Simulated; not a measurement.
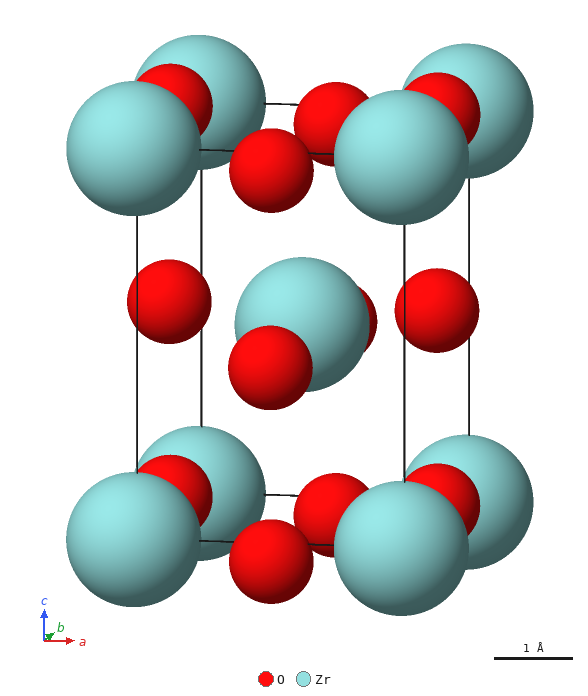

The image is a spheres-only drawing of a crystal, viewed slightly off an axis. Atoms at the boundary of the simulation cell (the box) are drawn once for each face, edge or corner they touch.

```xyz
6
Lattice="3.5750 -0.0196 0.0190 -0.0196 3.5641 0.0026 0.0275 0.0038 5.1401" Properties=species:S:1:pos:R:3 pbc="T T T"
O     3.5657    1.8132    0.2554
O     3.5727    1.7868    2.8270
O     1.7915   -0.0064    2.3116
O     1.7990    3.5575    4.9094
Zr    3.5555   -0.0111    5.1445
Zr    1.7773    1.7704    2.5781
```

Results below were computed with DFT, PAW plane waves, r2SCAN; the settings were 500 eV cutoff, a 5×5×4 sampling of the Brillouin zone, Methfessel-Paxton smearing of 0.15 eV, no spin polarisation. The pressure of the cell is 101 GPa.

### Give the Bader charge of each element.

Zr +2.59 e; O -1.29 e. The transfer is large, as in an ionic solid.

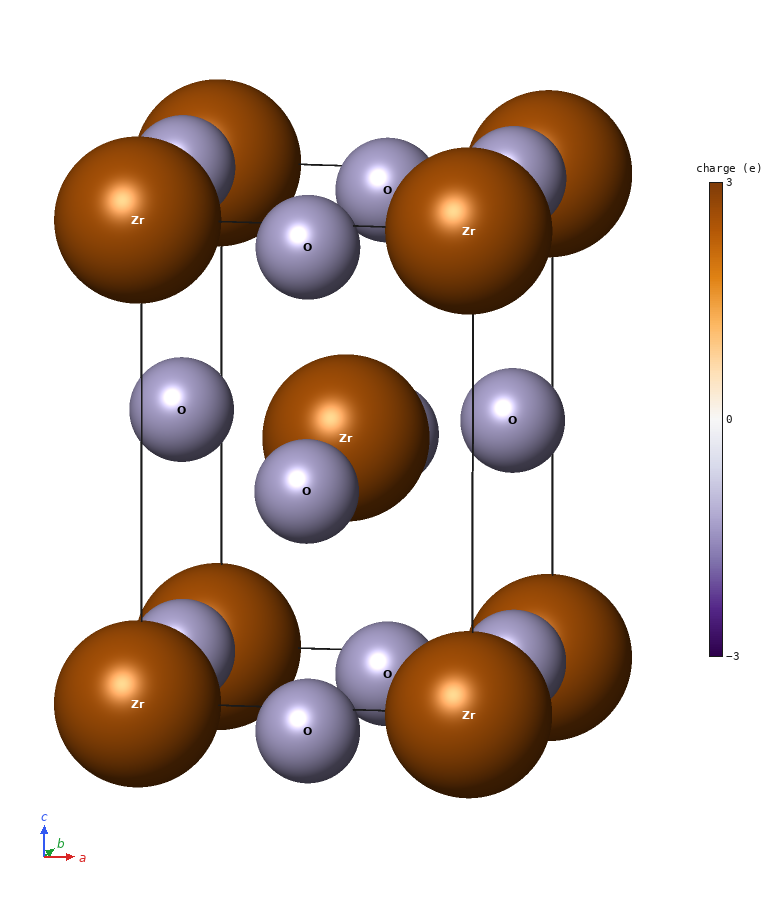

The atoms coloured by those charges.

The model is a known structure type with the cell strained and the atoms shaken on purpose; its atoms and cell weren't optimised. It was run through an electronic-structure code as a DFT input.

At this level of theory the cell isn't at rest (compressed, at 101 GPa and force components up to 5.2 eV/Å), so its distances can differ from those at equilibrium, the more so the softer the solid.

Time and hardware: the run behind this (6 atoms in its input) took 39 s on 2 threads (processor not recorded). The program was a development build.
